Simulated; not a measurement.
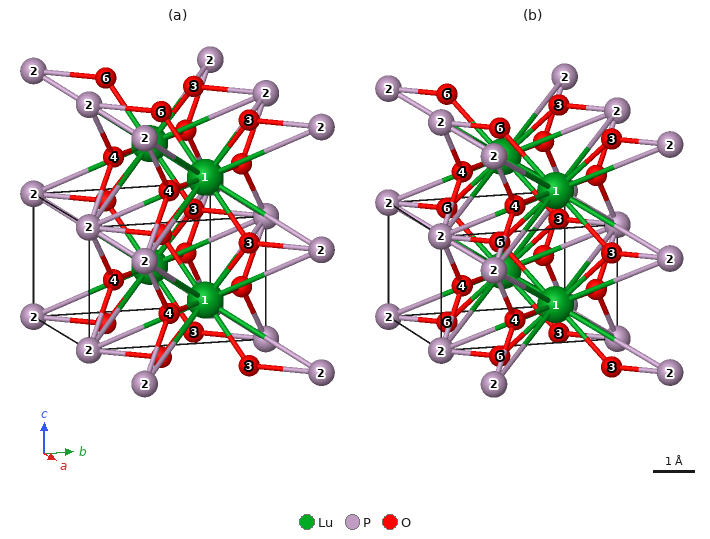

The structure of a crystal of LuPO4 (built on the AlSbO4-65 type type) before (left) and after (right) a relaxation, at one scale.

A ball-and-stick model of the cell of the calculation, repeated 2 × 1 × 2 with one cell outlined, seen slightly off an axis.

All numbers below come from DFT, PBEsol, plane waves, PAW. Set-up: plane-wave cutoff 420 eV; k-point mesh 4 × 4 × 6; occupations fermi dirac; smearing width 0.03 eV; no spin polarisation; cell and atoms relaxed; force threshold 0.01 eV/Å; at most 120 steps.

> Describe what moved and what it gained.

The largest moves relative to the cell, 0.35 Å, are those of O atoms. Lu and P stay in place. The volume changes by −7.0 %, with a = b 4.643 → 4.650 Å (+0.1 %), c 3.111 → 2.888 Å (−7.2 %), γ 91.4° → 93.2°. Near-neighbour distances that change, for instance: O–P 2.016 → 1.631 Å, Lu–O 1.981 → 2.227 Å, Lu–Lu 3.111 → 2.888 Å, O–P 2.054 → 1.847 Å. Bond angles that change, for instance: Lu–O–Lu 103.4° → 85.5°, Lu–O–P 128.3° → 137.3°, P–O–P 98.4° → 102.8°. The space group stays Cmmm (No. 65). Over 8 accepted moves (10 points after the start) the energy falls by 832 meV per atom. Largest force component: 7.4 eV/Å at the start, 0.0011 eV/Å at the end. The pressure goes from 7.12 to 0.00 GPa. The SCF was repeated twice at an unchanged geometry on a basis and grid sized afresh for the cell, which shifted the energy by 2.1 meV per atom at most. The run took 26 s on 2 threads of Arm Neoverse V2, with other jobs on the host, peak memory 0.39 GiB.
